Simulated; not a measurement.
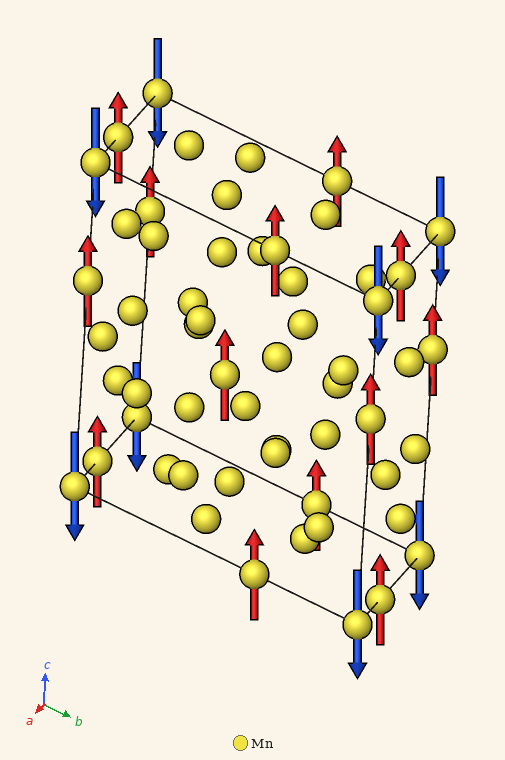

The figure gives a spheres-only picture of the atoms, viewed slightly off an axis. The wireframe shows the simulation cell. Arrows are the site magnetic moments above 0.25 μB; longer means larger, and red and blue are up and down (without spin-orbit coupling the axis itself is arbitrary).

This is the state reached for Mn. Setup: DFT LDA, scalar-relativistic, plane waves, PAW; E_cut = 600 eV, a 4×4×4 k-point mesh, Gaussian smearing of 0.05 eV, collinear spins.

Read the magnetic state from the picture.

Answer. Ferrimagnetic (within this cell). Site moments: 4 Mn +0.4 μB and 1 Mn −0.9 μB. The net spin moment of the whole cell is 0.5 μB.

The cell started as a structure type known for this element. A relaxation with DFT LDA, scalar-relativistic, plane waves, PAW gave the geometry drawn.

A run of the LDA cell relaxation behind this (29 atoms in its input) needed 93 s (wall time) on 16 threads of Intel Xeon Platinum 8259CL (Skylake/Cascade Lake), with a peak memory of 7.9 GiB. The host was shared, so the time is rough. The program was a development build.
